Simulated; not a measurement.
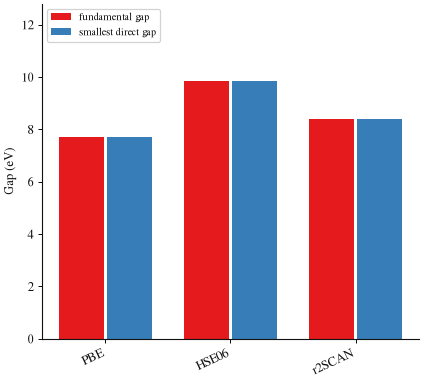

Gaps of LiF, space group P6_3/mmc, 4 atoms in the cell, h-MgO (five-fold) type, epitaxial (xy) strain +2.5%, at several levels of theory on one cell (plane waves and PAW; edges over the mesh and the special points).

Question: How does the gap depend on the level, and does its kind change?

Answer: In rising order: PBE 7.70 eV, r2SCAN 8.39 eV and HSE06 9.85 eV. It is direct at every level.

Wall times with 4 atoms in the input: PBE single point, 0.71 s; r2SCAN single point, 1.3 s; HSE06 single point, 9 s. They ran on 4 threads (processor not recorded). This isn't a like-for-like benchmark. The program was a development build.
